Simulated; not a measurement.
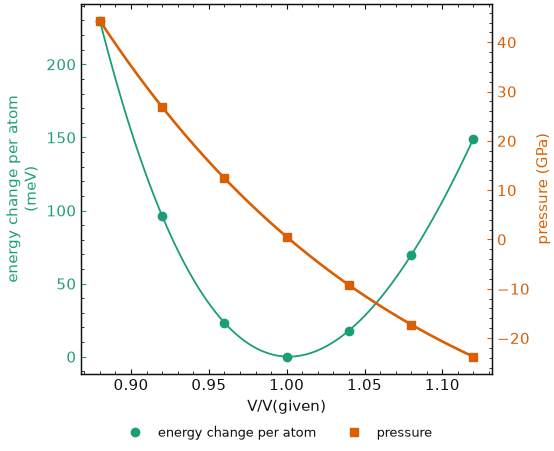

The plot gives the computed energy change per atom and pressure against V/V(given) for Mo, space group Fm-3m (No. 225).

Cell as given: a = 2.783 Å, b = 2.783 Å, c = 2.783 Å, α = 60.00°, β = 60.00°, γ = 60.00°; 1 atom.

Method: plane-wave DFT, scalar-relativistic PAW made under PBE with cores redone for the functional, no dispersion; the given relaxed cell is scaled uniformly, energy at zero smearing counts from the unscaled cell, pressure at the given Fermi-Dirac smearing is positive in compression. Level: LDA, no spin polarisation.

```json
{"setting": "wave cutoff", "value": "420 eV"}
{"setting": "smearing width", "value": "0.1 eV"}
{"setting": "k mesh", "value": "15×15×15"}
```

V(given) is 15.24 Å³/atom.

How stiff is the solid, and where is its volume at rest?

Answer. A third-order Birch–Murnaghan fit gives V0 = 15.26 Å³/atom, B0 = 267 GPa and B′ = 3.8.

How does the pressure vary with V/V(given)?

Answer. It falls from 44.35 GPa at V/V(given) 0.88 to −23.79 GPa at 1.12, and changes sign near 1.00.

Run times: 7 timed runs behind this took 0.71 to 1.1 s of wall time each (median 0.79 s), on 2 threads of Arm Neoverse V1. The hosts were shared, so the times are rough. The program was a development build.
